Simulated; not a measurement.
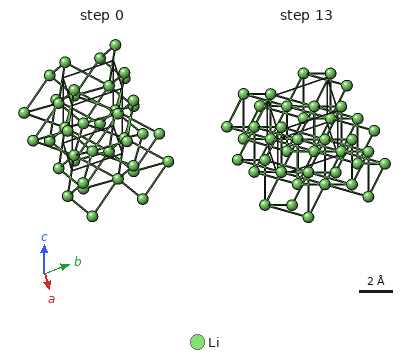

The structure of crystalline Li (built on the trigonal selenium_152 type) (coarse preliminary run) before (left) and after (right) a relaxation, at one scale.

Style: ball-and-stick. Shown: the cell of the calculation, repeated 2 × 1 × 1 with one cell outlined, from a free direction.

Case: trigonal selenium type (P3_121, No. 152).

Computed with DFT PBEsol, scalar-relativistic, plane waves, PAW. Set-up: plane-wave cutoff 420 eV; k-point mesh 6 × 6 × 4; occupations gaussian; smearing width 0.1 eV; no spin polarisation; cell and atoms relaxed; force threshold 0.04 eV/Å; at most 70 steps.

Describe what moved and what it gained.

Over 12 accepted moves (13 points after the start) the energy falls by 438 meV per atom. The largest force component goes from 1.6 to 0.014 eV/Å. The pressure goes from 1.61 to −0.02 GPa. The SCF was repeated once at an unchanged geometry on a basis and grid sized afresh for the cell, which shifted the energy by 0.6 meV per atom at most. The largest moves relative to the cell, 0.51 Å, are those of Li atoms. Cell: a = b 3.988 → 4.751 Å (+19.1 %), c 4.525 → 3.117 Å (−31.1 %). Volume −2.2 %. Near-neighbour distances that change, for instance: Li–Li 4.525 → 3.117 Å, Li–Li 2.168 → 2.924 Å, Li–Li 3.138 → 2.938 Å. Among the angles between lasting bonds that change: Li–Li–Li 103.1° → 71.9°, Li–Li–Li 78.9° → 107.9°, Li–Li–Li 99.0° → 72.0°. The space group, which depends on the tolerance, stays P3_121 (No. 152). The run took of the order of 8 core-seconds on a shared host.
